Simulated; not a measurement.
# Dielectric response of KF (110) films, part 3 of 5

How well do thin rocksalt KF (110) films screen a perpendicular field?

Plane-wave DFT, PBE, built-in PAW (set soft_1); PAW set soft_1 (the session's first sound run).

So far. Step 6 (Response with the atoms held, 10 atoms, units 5): The induced dipole is that of a conductor 5.05 Å thick. Step 7 (Field on, atoms free, 10 atoms, field 0.05 V/Å): The dipole is 0.0520 e·Å, and the gap on the mesh 4.540 eV.

### 8. Field on, atoms free, 10 atoms, field -0.05 V/Å

The opposite sign, again from the field-free geometry; the difference of the two cancels what relaxes without a field.

The input, input.yaml:

```yaml
crystal:
  lattice:
    - [3.78302128, 0.0, 0.0]
    - [0.0, 5.35, 0.0]
    - [0.0, 0.0, 25.5660425587]
  atoms:
    - { symbol: K, position: [0.5, 0.5, 0.3520282804] }
    - { symbol: F, position: [0.5, 0.0, 0.3534465788] }
    - { symbol: K, position: [0.0, 0.0, 0.4231454713] }
    - { symbol: F, position: [0.0, 0.5, 0.4222280238] }
    - { symbol: K, position: [0.5, 0.5, 0.5000000011] }
    - { symbol: F, position: [0.5, 0.0, 0.4999999983] }
    - { symbol: K, position: [0.0, 0.0, 0.5768545263] }
    - { symbol: F, position: [0.0, 0.5, 0.5777719769] }
    - { symbol: K, position: [0.5, 0.5, 0.6479717221] }
    - { symbol: F, position: [0.5, 0.0, 0.646553421] }
kpoints:
  mp_grid: { grid: [8, 6, 1] }
hamiltonian:
  xc: pbe
  pseudopotentials: { kind: paw, paw: { folder: soft_1 } }
scf:
  occupations: { method: fixed }
  convergence: { dr2_threshold: 1.0e-10 }
efield:
  axis: 3
  dipole_correction: true
  ramp_position: 0.97
  ramp_width: 0.06
  amplitude: -0.05
relax:
  f_tol: 0.0006
  max_steps: 70
output:
  write_potential: true
  write_density: true
  volumetric_format: npy
```

On the command line:

```console
> dft run input.yaml --threads 4 --pin off --max-ram 8192MiB --backend cpu --events-out ev --progress --plain --runs-dir out
```

Numbers of over 12 decimals in the logs are rounded to 6 here.

The program printed:

```text
[...]
Crystal: 10 atoms, lattice volume = 517.435 Å³
Basis set: ecut = 420 eV, 10061 PW (Γ), exchange–correlation on 54×72×360 points (8 copies of the dense FFT grid, shifted against one another)
Bands: 50, of which v1, the nominal top of the filled ones, is band 40 counted from 1 (39 counted from 0)
Symmetry: 4 space group operations
k-points: 20 of 48
[...]
- { symbol: F, position: [0.500000, 0.0, 0.353706] }
    - { symbol: K, position: [0.0, 0.0, 0.423113] }
    - { symbol: F, position: [0.0, 0.500000, 0.422195] }
    - { symbol: K, position: [0.500000, 0.500000, 0.499741] }
    - { symbol: F, position: [0.500000, 0.0, 0.500259] }
    - { symbol: K, position: [0.0, 0.0, 0.576905] }
    - { symbol: F, position: [0.0, 0.500000, 0.577759] }
    - { symbol: K, position: [0.500000, 0.500000, 0.647711] }
    - { symbol: F, position: [0.500000, 0.0, 0.646871] }
[key lines of the parts left out:]
SCF converged after 8 iterations
Free energy (F): -11743.015798 eV
Fermi energy:    -2.730801 eV
Dipole field:    D = -0.018169 V/Å  (p = -0.051955 e·Å, saw-weighted, corrected)
```

The job ended after 59 s (4 threads of Arm Neoverse V1, shared host; peak memory 1 GiB).

Step by step:

```tsv
step	energy less that of the first step (eV)	largest force component (eV/Å)
1	0.0000	0.0309
2	0.0009	0.0481
3	-0.0006	0.0015
4	0.0008	0.0603
5	-0.0006	0.0001
```

Relaxation steps 2, 4 were tried and not accepted.

The run keeps the 4 symmetry operations that it works with, so distortions that break them were not tested.

The relaxed structure:

```cif
data_structure
_symmetry_space_group_name_H-M 'P 1'
_symmetry_Int_Tables_number 1
_cell_length_a 3.7830
_cell_length_b 5.3500
_cell_length_c 25.5660
_cell_angle_alpha 90.000
_cell_angle_beta 90.000
_cell_angle_gamma 90.000
_cell_volume 517.44
loop_
_atom_site_label
_atom_site_type_symbol
_atom_site_fract_x
_atom_site_fract_y
_atom_site_fract_z
_atom_site_occupancy
K1 K 0.50000 0.50000 0.35174 1
F2 F 0.50000 0.00000 0.35371 1
K3 K 0.00000 0.00000 0.42311 1
F4 F 0.00000 0.50000 0.42220 1
K5 K 0.50000 0.50000 0.49974 1
F6 F 0.50000 0.00000 0.50026 1
K7 K 0.00000 0.00000 0.57691 1
F8 F 0.00000 0.50000 0.57776 1
K9 K 0.50000 0.50000 0.64771 1
F10 F 0.50000 0.00000 0.64687 1
```

The relaxation took 5 steps and lowered the energy by 5.9e-4 eV; the largest force on the free atoms ends at 1.3e-4 eV/Å.

The dipole is -0.0520 e·Å, and the gap on the mesh 4.540 eV.

### 9. Response with the atoms relaxed, 10 atoms, units 5

This step: plane-wave DFT, PBE, built-in PAW (set soft_1); response to a field along the normal, atoms relaxed; PAW set soft_1.

The two relaxed runs give the static response.

Numbers from this step:

```
equivalent conductor thickness p/(ε₀AE) : 9.290 Å
distance between the outer atoms        : 7.567 Å
```

Local field over the applied field, running mean. From the potentials at -0.05 and 0.05 V/Å; running mean over 1.892 Å, taken twice. Table of local field over applied field by z:

```tsv
z (Å)	local field over applied field
5	0.998
6	0.989
7	0.858
8	0.317
9	-0.148
10	0.149
11	0.441
12	0.0651
13	-0.114
14	0.339
15	0.411
16	-0.0977
17	-0.0709
18	0.606
19	0.978
20	0.994
21	0.999
```

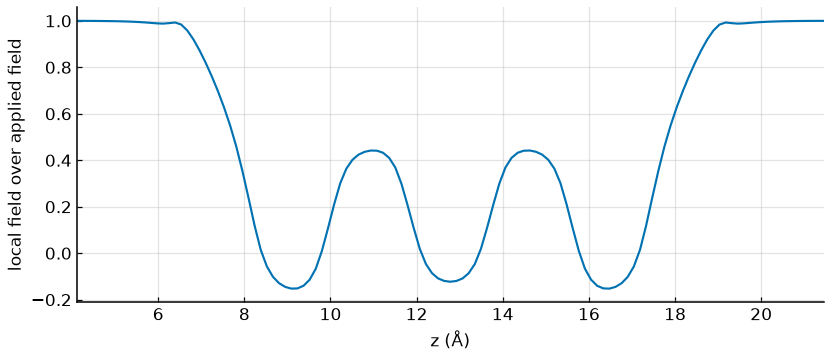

Local field over applied field against z.

The induced dipole is that of a conductor 9.29 Å thick.

### 10. Relaxing the film, 16 atoms, units 8

This step: plane-wave DFT, PBE, built-in PAW (set soft_1); PAW set soft_1.

System of this step: KF (110), 8 units. The cell holds 16 atoms: 8 K and 8 F. Cell: a = 3.783 Å, b = 5.350 Å, c = 31.241 Å, α = 90.0°, β = 90.0°, γ = 90.0°. It derives from KF (rocksalt KF). Vacuum lies along c.

The next thickness, treated alike, so that differences show the interior and the faces cancel.

The input, input.yaml:

```yaml
crystal:
  lattice:
    - [3.78302128, 0.0, 0.0]
    - [0.0, 5.35, 0.0]
    - [0.0, 0.0, 31.2405744777]
  atoms:
    - { symbol: K, position: [0.5, 0.5, 0.2880868918] }
    - { symbol: F, position: [0.5, 0.0, 0.2880868918] }
    - { symbol: K, position: [0.0, 0.0, 0.3486334942] }
    - { symbol: F, position: [0.0, 0.5, 0.3486334942] }
    - { symbol: K, position: [0.5, 0.5, 0.4091800965] }
    - { symbol: F, position: [0.5, 0.0, 0.4091800965] }
    - { symbol: K, position: [0.0, 0.0, 0.4697266988] }
    - { symbol: F, position: [0.0, 0.5, 0.4697266988] }
    - { symbol: K, position: [0.5, 0.5, 0.5302733012] }
    - { symbol: F, position: [0.5, 0.0, 0.5302733012] }
    - { symbol: K, position: [0.0, 0.0, 0.5908199035] }
    - { symbol: F, position: [0.0, 0.5, 0.5908199035] }
    - { symbol: K, position: [0.5, 0.5, 0.6513665058] }
    - { symbol: F, position: [0.5, 0.0, 0.6513665058] }
    - { symbol: K, position: [0.0, 0.0, 0.7119131082] }
    - { symbol: F, position: [0.0, 0.5, 0.7119131082] }
kpoints:
  mp_grid: { grid: [8, 6, 1] }
hamiltonian:
  xc: pbe
  pseudopotentials: { kind: paw, paw: { folder: soft_1 } }
scf:
  occupations: { method: fixed }
  convergence: { dr2_threshold: 1.0e-09 }
efield:
  axis: 3
  dipole_correction: true
  ramp_position: 0.97
  ramp_width: 0.06
relax:
  f_tol: 0.003
  max_steps: 100
output:
  write_potential: true
  write_density: true
  volumetric_format: npy
```

The program printed:

```text
[...]
Crystal: 16 atoms, lattice volume = 632.283 Å³
Basis set: ecut = 420 eV, 12293 PW (Γ), exchange–correlation on 54×72×432 points (8 copies of the dense FFT grid, shifted against one another)
Bands: 80, of which v1, the nominal top of the filled ones, is band 64 counted from 1 (63 counted from 0)
Symmetry: 4 space group operations
k-points: 20 of 48
[...]
- { symbol: K, position: [0.5, 0.5, 0.530880] }
    - { symbol: F, position: [0.5, 0.0, 0.531563] }
    - { symbol: K, position: [0.0, 0.0, 0.592864] }
    - { symbol: F, position: [0.0, 0.5, 0.592002] }
    - { symbol: K, position: [0.5, 0.5, 0.655800] }
    - { symbol: F, position: [0.5, 0.0, 0.657046] }
    - { symbol: K, position: [0.0, 0.0, 0.714162] }
    - { symbol: F, position: [0.0, 0.5, 0.712657] }
[key lines of the parts left out:]
SCF converged after 6 iterations
Free energy (F): -18789.436873 eV
Fermi energy:    -1.888917 eV
Dipole field:    D = -0.000000 V/Å  (p = -0.000001 e·Å, saw-weighted, corrected)
Work function:   Φ+ = 5.5579 eV   Φ− = 5.5579 eV
```

Wall time 2.2 min (4 threads); peak memory 1.6 GiB.

The steps of the relaxation:

```tsv
step	energy less that of the first step (eV)	largest force component (eV/Å)
1	0.0000	0.2353
2	-0.0534	0.1268
3	-0.0597	0.0554
4	-0.0610	0.0058
5	-0.0611	0.0015
```

The run keeps the 4 symmetry operations that it works with, so distortions that break them were not tested.

The atoms that moved most (Å):

```tsv
atom	dx	dy	dz	length
F14	0.000	0.000	0.177	0.177
F4	0.000	0.000	-0.177	0.177
K3	0.000	0.000	-0.138	0.138
K13	0.000	0.000	0.138	0.138
K15	0.000	0.000	0.070	0.070
K1	0.000	0.000	-0.070	0.070
K5	0.000	0.000	-0.064	0.064
K11	0.000	0.000	0.064	0.064
```

The relaxed structure:

```cif
data_structure
_symmetry_space_group_name_H-M 'P 1'
_symmetry_Int_Tables_number 1
_cell_length_a 3.7830
_cell_length_b 5.3500
_cell_length_c 31.2406
_cell_angle_alpha 90.000
_cell_angle_beta 90.000
_cell_angle_gamma 90.000
_cell_volume 632.28
loop_
_atom_site_label
_atom_site_type_symbol
_atom_site_fract_x
_atom_site_fract_y
_atom_site_fract_z
_atom_site_occupancy
K1 K 0.50000 0.50000 0.28584 1
F2 F 0.50000 0.00000 0.28734 1
K3 K 0.00000 0.00000 0.34420 1
F4 F 0.00000 0.50000 0.34295 1
K5 K 0.50000 0.50000 0.40714 1
F6 F 0.50000 0.00000 0.40800 1
K7 K 0.00000 0.00000 0.46912 1
F8 F 0.00000 0.50000 0.46844 1
K9 K 0.50000 0.50000 0.53088 1
F10 F 0.50000 0.00000 0.53156 1
K11 K 0.00000 0.00000 0.59286 1
F12 F 0.00000 0.50000 0.59200 1
K13 K 0.50000 0.50000 0.65580 1
F14 F 0.50000 0.00000 0.65705 1
K15 K 0.00000 0.00000 0.71416 1
F16 F 0.00000 0.50000 0.71266 1
```

The relaxation took 5 steps and lowered the energy by 0.061 eV; the largest force on the free atoms ends at 0.0015 eV/Å.

The gap is 4.65 eV, with the valence edge 5.56 eV and the conduction edge 0.91 eV under the upper vacuum level.

### 11. The relaxed film, single point, 16 atoms, units 8

The next thickness, treated alike, so that differences show the interior and the faces cancel.

input.yaml, the sections that differ from step 10:

```yaml
crystal:
  lattice:
    - [3.78302128, 0.0, 0.0]
    - [0.0, 5.35, 0.0]
    - [0.0, 0.0, 31.2405744777]
  atoms:
    - { symbol: K, position: [0.5, 0.5, 0.285837603] }
    - { symbol: F, position: [0.5, 0.0, 0.287342504] }
    - { symbol: K, position: [0.0, 0.0, 0.3442004547] }
    - { symbol: F, position: [0.0, 0.5, 0.3429537591] }
    - { symbol: K, position: [0.5, 0.5, 0.4071361724] }
    - { symbol: F, position: [0.5, 0.0, 0.4079977322] }
    - { symbol: K, position: [0.0, 0.0, 0.4691201524] }
    - { symbol: F, position: [0.0, 0.5, 0.4684374181] }
    - { symbol: K, position: [0.5, 0.5, 0.5308798437] }
    - { symbol: F, position: [0.5, 0.0, 0.5315625805] }
    - { symbol: K, position: [0.0, 0.0, 0.5928638247] }
    - { symbol: F, position: [0.0, 0.5, 0.5920022699] }
    - { symbol: K, position: [0.5, 0.5, 0.655799544] }
    - { symbol: F, position: [0.5, 0.0, 0.6570462445] }
    - { symbol: K, position: [0.0, 0.0, 0.7141623985] }
    - { symbol: F, position: [0.0, 0.5, 0.7126574983] }
output:
  eigenvalues: true
  write_potential: true
  write_density: true
  volumetric_format: npy
  elf: true
# kpoints, hamiltonian, scf, efield: as in step 10
# relax: removed
```

The program printed:

```text
[...]
Crystal: 16 atoms, lattice volume = 632.283 Å³
Basis set: ecut = 420 eV, 12293 PW (Γ)
Bands: 80, of which v1, the nominal top of the filled ones, is band 64 counted from 1 (63 counted from 0)
Symmetry: 4 space group operations
k-points: 20 of 48
[...]
k-point 1: bands = [... 60 lower, -2.0871, -2.0847, -1.8951, -1.8948, 2.9117, 2.9266, 3.9126, 4.1773, ... 12 higher]
  k-point 2: bands = [... 60 lower, -2.0955, -2.0944, -1.9065, -1.9062, 3.3191, 3.3286, 4.3699, 4.7414, ... 12 higher]
  k-point 19: bands = [... 60 lower, -2.1584, -2.1581, -2.0204, -2.0201, 5.5196, 5.5200, 6.1997, 6.1999, ... 12 higher]
[key lines of the parts left out:]
SCF converged after 11 iterations
Free energy (F): -18789.437399 eV
Fermi energy:    -1.889039 eV
Dipole field:    D = 0.000008 V/Å  (p = 0.000027 e·Å, saw-weighted, corrected)
Work function:   Φ+ = 5.5578 eV   Φ− = 5.5581 eV
```

Run time: 45 s. Hardware: 4 threads; peak memory 1.8 GiB; 2.9 min of CPU time.

The gap is 4.65 eV, with the valence edge 5.56 eV and the conduction edge 0.91 eV under the upper vacuum level.

### 12. Atoms held, 16 atoms, units 8, field 0.05 V/Å

Edit input.yaml of step 11 so:

```diff
@@ -29,3 +29,3 @@
   occupations: { method: fixed }
-  convergence: { dr2_threshold: 1.0e-09 }
+  convergence: { dr2_threshold: 1.0e-10 }
 efield:
@@ -35,4 +35,4 @@
   ramp_width: 0.06
+  amplitude: 0.05
 output:
-  eigenvalues: true
   write_potential: true
@@ -40,2 +40 @@
   volumetric_format: npy
-  elf: true
```

The program printed:

```text
[...]
Crystal: 16 atoms, lattice volume = 632.283 Å³
Basis set: ecut = 420 eV, 12293 PW (Γ)
Bands: 80, of which v1, the nominal top of the filled ones, is band 64 counted from 1 (63 counted from 0)
Symmetry: 4 space group operations
k-points: 20 of 48
[...]
k-point 0: bands = [... 60 lower, -2.0546, -1.9205, -1.8741, -1.7237, 2.5256, 2.9991, 3.5983, 3.9347, ... 12 higher]
  k-point 1: bands = [... 60 lower, -2.0603, -1.9709, -1.9230, -1.7295, 2.6760, 3.1545, 3.7615, 4.1475, ... 12 higher]
  k-point 2: bands = [... 60 lower, -2.1509, -2.0716, -1.9320, -1.7408, 3.0798, 3.5616, 4.1976, 4.7251, ... 12 higher]
  k-point 19: bands = [... 60 lower, -2.1880, -2.1827, -1.9946, -1.8527, 5.3051, 5.7331, 5.9766, 6.0790, ... 12 higher]
[key lines of the parts left out:]
SCF converged after 12 iterations
Free energy (F): -18789.438506 eV
Fermi energy:    -1.723736 eV
Dipole field:    D = 0.012661 V/Å  (p = 0.044241 e·Å, saw-weighted, corrected)
```

Elapsed: 48 s, on 4 threads; peak memory 1.8 GiB; 3.1 min of CPU time.

The dipole is 0.0442 e·Å, and the gap on the mesh 4.249 eV.

### 13. Atoms held, 16 atoms, units 8, field -0.05 V/Å

Edit input.yaml of step 12 so:

```diff
@@ -35,3 +35,3 @@
   ramp_width: 0.06
-  amplitude: 0.05
+  amplitude: -0.05
 output:
```

The program printed:

```text
[...]
Crystal: 16 atoms, lattice volume = 632.283 Å³
Basis set: ecut = 420 eV, 12293 PW (Γ)
Bands: 80, of which v1, the nominal top of the filled ones, is band 64 counted from 1 (63 counted from 0)
Symmetry: 4 space group operations
k-points: 20 of 48
[...]
k-point 0: bands = [... 60 lower, -2.0549, -1.9202, -1.8738, -1.7234, 2.5250, 2.9995, 3.5991, 3.9350, ... 12 higher]
  k-point 1: bands = [... 60 lower, -2.0606, -1.9706, -1.9227, -1.7291, 2.6755, 3.1550, 3.7623, 4.1477, ... 12 higher]
  k-point 2: bands = [... 60 lower, -2.1506, -2.0720, -1.9317, -1.7405, 3.0792, 3.5620, 4.1985, 4.7251, ... 12 higher]
  k-point 19: bands = [... 60 lower, -2.1883, -2.1824, -1.9943, -1.8524, 5.3047, 5.7334, 5.9764, 6.0784, ... 12 higher]
[key lines of the parts left out:]
SCF converged after 12 iterations
Free energy (F): -18789.438503 eV
Fermi energy:    -1.723428 eV
Dipole field:    D = -0.012645 V/Å  (p = -0.044184 e·Å, saw-weighted, corrected)
```

Run time: 47 s. Hardware: 4 threads; peak memory 1.8 GiB.

The dipole is -0.0442 e·Å, and the gap on the mesh 4.248 eV.

### 14. Response with the atoms held, 16 atoms, units 8

This step: plane-wave DFT, PBE, built-in PAW (set soft_1); response to a field along the normal, atoms held; PAW set soft_1.

Local field over the applied field, running mean. From the potentials at -0.05 and 0.05 V/Å; running mean over 1.892 Å, taken twice. Table of local field over applied field by z:

```tsv
z (Å)	local field over applied field
5	0.998
6	0.984
7	0.902
8	0.699
9	0.513
10	0.471
11	0.502
12	0.518
13	0.508
14	0.504
15	0.508
16	0.509
17	0.504
18	0.505
19	0.516
20	0.510
21	0.476
22	0.489
23	0.644
24	0.863
25	0.974
26	0.997
27	1.000
```

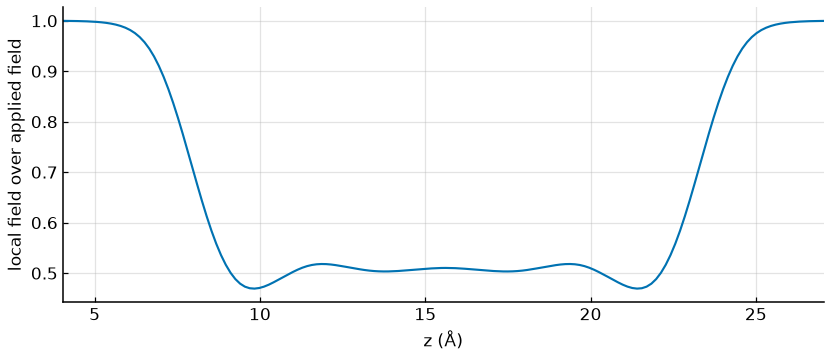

Local field over applied field against z.

The induced dipole is that of a conductor 7.91 Å thick.

### 15. Relaxation, 24 atoms, units 12

This step: plane-wave DFT, PBE, built-in PAW (set soft_1); PAW set soft_1.

System of this step: KF (110), 12 units. The cell holds 24 atoms: 12 K and 12 F. Cell: a = 3.783 Å, b = 5.350 Å, c = 38.807 Å, α = 90.0°, β = 90.0°, γ = 90.0°. It derives from KF (rocksalt KF). Vacuum lies along c.

The next thickness, treated alike, so that differences show the interior and the faces cancel.

The input, input.yaml:

```yaml
crystal:
  lattice:
    - [3.78302128, 0.0, 0.0]
    - [0.0, 5.35, 0.0]
    - [0.0, 0.0, 38.8066170364]
  atoms:
    - { symbol: K, position: [0.5, 0.5, 0.2319192109] }
    - { symbol: F, position: [0.5, 0.0, 0.2319192109] }
    - { symbol: K, position: [0.0, 0.0, 0.2806611725] }
    - { symbol: F, position: [0.0, 0.5, 0.2806611725] }
    - { symbol: K, position: [0.5, 0.5, 0.3294031342] }
    - { symbol: F, position: [0.5, 0.0, 0.3294031342] }
    - { symbol: K, position: [0.0, 0.0, 0.3781450959] }
    - { symbol: F, position: [0.0, 0.5, 0.3781450959] }
    - { symbol: K, position: [0.5, 0.5, 0.4268870575] }
    - { symbol: F, position: [0.5, 0.0, 0.4268870575] }
    - { symbol: K, position: [0.0, 0.0, 0.4756290192] }
    - { symbol: F, position: [0.0, 0.5, 0.4756290192] }
    - { symbol: K, position: [0.5, 0.5, 0.5243709808] }
    - { symbol: F, position: [0.5, 0.0, 0.5243709808] }
    - { symbol: K, position: [0.0, 0.0, 0.5731129425] }
    - { symbol: F, position: [0.0, 0.5, 0.5731129425] }
    - { symbol: K, position: [0.5, 0.5, 0.6218549041] }
    - { symbol: F, position: [0.5, 0.0, 0.6218549041] }
    - { symbol: K, position: [0.0, 0.0, 0.6705968658] }
    - { symbol: F, position: [0.0, 0.5, 0.6705968658] }
    - { symbol: K, position: [0.5, 0.5, 0.7193388275] }
    - { symbol: F, position: [0.5, 0.0, 0.7193388275] }
    - { symbol: K, position: [0.0, 0.0, 0.7680807891] }
    - { symbol: F, position: [0.0, 0.5, 0.7680807891] }
kpoints:
  mp_grid: { grid: [8, 6, 1] }
hamiltonian:
  xc: pbe
  pseudopotentials: { kind: paw, paw: { folder: soft_1 } }
scf:
  occupations: { method: fixed }
  convergence: { dr2_threshold: 1.0e-09 }
efield:
  axis: 3
  dipole_correction: true
  ramp_position: 0.97
  ramp_width: 0.06
relax:
  f_tol: 0.003
  max_steps: 100
output:
  write_potential: true
  write_density: true
  volumetric_format: npy
```

The program printed:

```text
[...]
Crystal: 24 atoms, lattice volume = 785.413 Å³
Basis set: ecut = 420 eV, 15329 PW (Γ), exchange–correlation on 54×72×540 points (8 copies of the dense FFT grid, shifted against one another)
Bands: 120, of which v1, the nominal top of the filled ones, is band 96 counted from 1 (95 counted from 0)
Symmetry: 4 space group operations
k-points: 20 of 48
[...]
- { symbol: K, position: [0.500000, 0.500000, 0.624645] }
    - { symbol: F, position: [0.500000, 0.0, 0.625031] }
    - { symbol: K, position: [0.0, 0.0, 0.674462] }
    - { symbol: F, position: [0.0, 0.500000, 0.673846] }
    - { symbol: K, position: [0.500000, 0.500000, 0.725164] }
    - { symbol: F, position: [0.500000, 0.0, 0.726120] }
    - { symbol: K, position: [0.0, 0.0, 0.772115] }
    - { symbol: F, position: [0.0, 0.500000, 0.770937] }
[key lines of the parts left out:]
SCF converged after 7 iterations
Free energy (F): -28184.657104 eV
Fermi energy:    -1.125628 eV
Dipole field:    D = -0.000000 V/Å  (p = -0.000000 e·Å, saw-weighted, corrected)
Work function:   Φ+ = 5.5603 eV   Φ− = 5.5602 eV
```

Wall time 5.1 min (4 threads); peak memory 2.5 GiB.

The steps of the relaxation:

```tsv
step	energy less that of the first step (eV)	largest force component (eV/Å)
1	0.0000	0.2352
2	-0.0634	0.1253
3	-0.0720	0.0727
4	-0.0743	0.0102
5	-0.0744	0.0022
```

Forces are held to the 4 operations that the run works with; a distortion that breaks them can't arise in this run.

The atoms that moved most (Å):

```tsv
atom	dx	dy	dz	length
F22	0.000	0.000	0.263	0.263
F4	0.000	0.000	-0.263	0.263
K21	0.000	0.000	0.226	0.226
K3	0.000	0.000	-0.226	0.226
K23	0.000	0.000	0.157	0.157
K1	0.000	0.000	-0.157	0.157
K19	0.000	0.000	0.150	0.150
K5	0.000	0.000	-0.150	0.150
```

Running mean over 1.892 Å of the planar mean; the ramp of the sawtooth is left out. The electron's electrostatic potential energy less the highest filled level by z:

```tsv
z (Å)	electron's electrostatic potential energy less the highest filled level (eV)
5.0	5.56
7.5	4.70
10.0	0.405
12.5	0.770
15.0	0.829
17.5	0.912
20.0	0.803
22.5	0.766
25.0	0.854
27.5	1.02
30.0	0.875
32.5	5.55
35.0	5.56
```

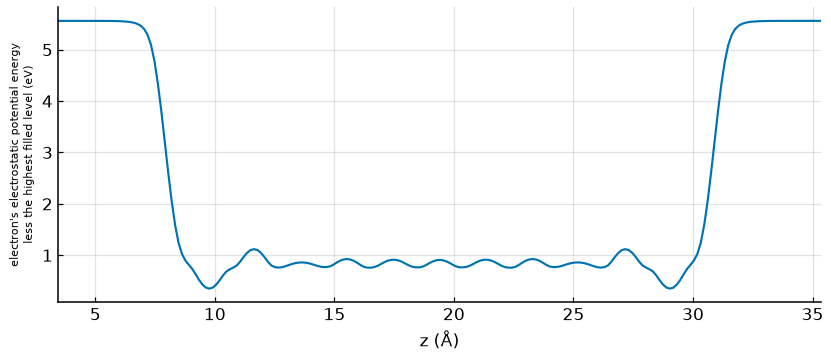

Electron's electrostatic potential energy less the highest filled level, plotted against z.

The relaxation took 5 steps and lowered the energy by 0.074 eV; the largest force on the free atoms ends at 0.0022 eV/Å.

The gap is 4.65 eV, with the valence edge 5.56 eV and the conduction edge 0.91 eV under the upper vacuum level.

[end of part 3 of 5]

[Logs are printed without paths, hosts, clocks, repeated set-up lines and the standing remarks that a program may print on its own settings, such as how far it seeks lower states.]

[Hosts, paths, dates, database ids (printed as entryN), source tags and the programs' standing remarks are cut or masked in the printed files.]

[Maps of the electrostatic potential energy from the program leave out the sawtooth potential of an applied field or a dipole correction, so their vacuum need not be flat; planar profiles and work functions include it.]
